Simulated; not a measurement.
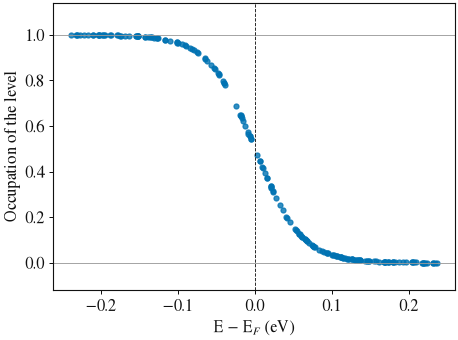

Occupations of the one-electron levels of the k mesh against their energy, from a run on Cl, space group P6_3/mmc (No. 194), 2 atoms in the cell, with the program.

**Which smearing scheme was used (Fermi-Dirac, Gaussian, Methfessel-Paxton or cold), and about what width?**

Fermi-Dirac smearing with a width of 0.03 eV. The occupations stay between 0 and 1 and have long exponential tails; the slope at the Fermi level is 1/(4 × width).

The run behind this (2 atoms in its input) took 19 s of wall time on one thread (processor not recorded). The program was a development build.
